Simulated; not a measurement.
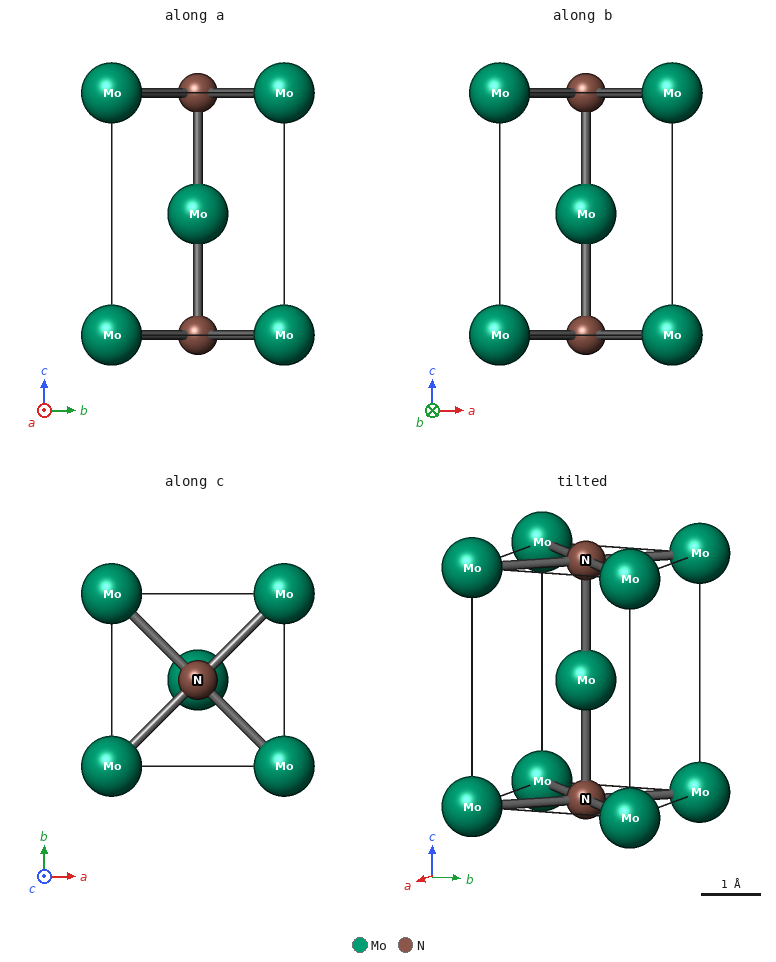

The figure gives a ball-and-stick picture of the atoms, viewed along the a axis, along the b axis, along the c axis and slightly off an axis. The conventional unit cell is drawn as a box.

Lattice parameters: a = 2.974 Å, b = 2.974 Å, c = 4.174 Å, α = 90.00°, β = 90.00°, γ = 90.00°. Put a along x and b in the xy plane.

> Convert the drawing into a POSCAR file.

```
Mo N
1.0
     2.974    0.000    0.000
     0.000    2.974    0.000
     0.000    0.000    4.174
Mo N
2 1
Direct
  0.0000 0.0000 0.0000
  0.5000 0.5000 0.5000
  0.5000 0.5000 0.0000
```

The structure was taken from a random cell made by a generator, so it need not be a real form of the compound. Earlier steps of the study may have refined or changed the cell and positions. It went into a calculation with the program.

The PBE single point behind this (3 atoms in its input) needed 38 s of wall time on one thread of Intel Xeon Platinum 8488C (Sapphire Rapids), with a peak memory of 0.61 GiB. The host was shared, and the program was a development build.
